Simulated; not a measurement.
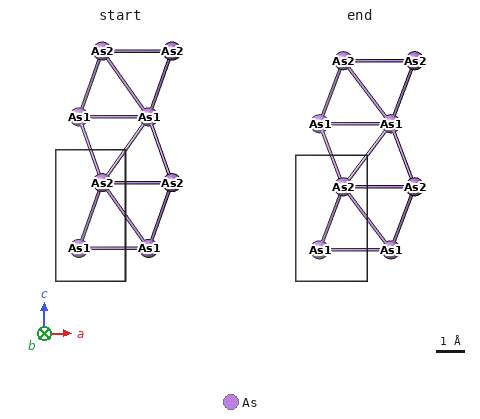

The structure of crystalline As (a generated structure, set up in P6_3/mmc) before (left) and after (right) a relaxation, at one scale.

Style: ball-and-stick. Shown: the cell of the calculation, repeated 2 × 1 × 2 with one cell outlined, along the b axis.

Phase: hcp.

Computed with an electronic-structure code, DFT, PBEsol, plane waves (420 eV) with PAW, scalar-relativistic. (plane-wave cutoff 420 eV; k-point mesh 12 × 12 × 7; occupations fermi dirac; smearing width 0.1 eV; no spin polarisation; cell and atoms relaxed; force threshold 0.01 eV/Å; at most 60 steps)

> Summarise the run.

Over 6 accepted moves (9 points after the start) the energy falls by 6.9 meV per atom. All forces vanish by symmetry, so only the cell relaxes. The pressure goes from 0.51 to 0.00 GPa. The line search rejected the trial step at point 4 of the run, counted from 0. At 2 points the geometry stayed and the basis and grid were re-selected for the new cell (energy shift of less than 0.05 meV per atom at most each time). The atoms keep their places relative to the cell (all moves are under 0.005 Å). The volume changes by +0.4 %, with a = b 2.958 → 3.029 Å (+2.4 %), c 4.830 → 4.628 Å (−4.2 %). Near-neighbour distances that change, for instance: As1–As1 2.958 → 3.029 Å, As1–As2 2.958 → 2.900 Å. Among the angles between lasting bonds that change: As2–As1–As2 109.5° → 105.9°, As2–As1–As2 60.0° → 62.9°. The space group stays P6_3/mmc (No. 194). The program noted that a PAW file was made for another functional than the run's.

Timing: the PBEsol relaxation behind this (2 atoms in its input) needed 13 s on 2 threads of Intel Xeon Platinum 8375C (Ice Lake). The host was shared with other jobs. The program was a development build.
